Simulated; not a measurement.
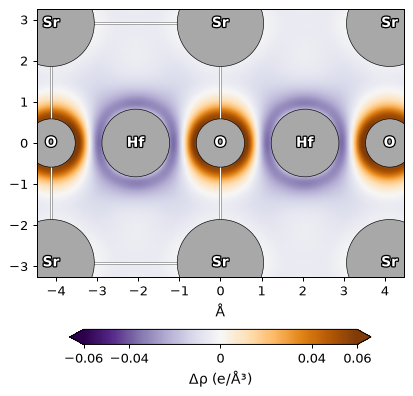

SrHfO3. Difference of the valence pseudo-densities of two functionals at the same geometry, on the (101̄) plane of the calculation cell: one of HF and HSE06 less the other.

Both computed with an electronic-structure code (plane waves, PAW), on the same k-point mesh. Grey discs cover the atomic cores.

```
Sr Hf O
1.0
     4.11806    0.00000    0.00000
     0.00000    4.11806    0.00000
     0.00000    0.00000    4.11806
Sr Hf O
1 1 3
Direct
  0.00000 0.00000 0.00000
  0.50000 0.50000 0.50000
  0.50000 0.50000 0.00000
  0.50000 0.00000 0.50000
  0.00000 0.50000 0.50000
```

> Which was subtracted from which, and what does the map show?

It is HF less HSE06. Against HSE06, HF gives less density around Hf (−0.017 e/Å³ on average at 1.2 Å from the nucleus), more density around O (+0.047 e/Å³ on average at 0.7 Å from the nucleus) and a change of −0.025 e/Å³ at the midpoint of Hf–O.

Run times: of two timed runs behind this (inputs of 5 atoms), the shorter needed 37 s of wall time and the longer 67 s, on one NVIDIA H100 GPU, with 2 threads of AMD EPYC 7R13 (Zen 3). For example: HSE06 single point, 37 s. The hosts were shared with other jobs. The program was a development build.
